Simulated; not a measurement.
```
Ti Mo
1.0
     3.16491    0.00000    0.00000
     0.00000    3.16491    0.00000
     0.00000    0.00000    3.16491
Ti Mo
1 1
Direct
  0.50000 0.50000 0.50000
  0.00000 0.00000 0.00000
```

Space group Pm-3m; a structure generated by program, which may or may not match a known phase; computed without spin polarisation.

Theory: DFT PBE, scalar-relativistic, plane waves, PAW.

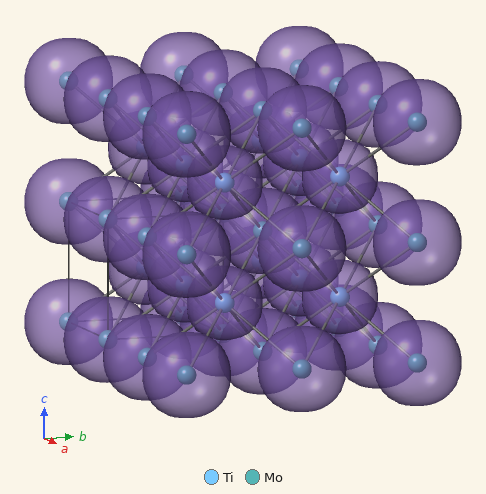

TiMo. Isosurface of the valence electron density at 0.4 e/Å³ (purple), seen slightly off an axis. Sticks mark near contacts.

In a PAW calculation such maps are meaningful between the atoms, not at the nuclei.

Question: Which contacts does the surface bridge?

Answer: At this value the density breaks into separate islands; it holds about 80 % of the electrons treated as valence (semicore included). It bridges none of the near contacts. It is pinched off along the shortest Ti–Mo (2.74 Å) contacts. On the grid the lowest density along these lines, outside the cores, is 0.28 e/Å³ (Ti–Mo, 2.74 Å).

Question: Does the calculation make it a metal, or give it a gap?

Answer: It has no gap at the Fermi level in this calculation.

Cost: the PBE cell relaxation behind this (2 atoms in its input) took 31 s (wall time) on one thread of Arm Neoverse V1, with a peak memory of 0.41 GiB. Command: `dft run input.yaml --threads 1 --pin off --max-ram 2048MiB --backend cpu --events-out ev --progress --plain --runs-dir out`. The host was shared with other jobs. The program was a development build.
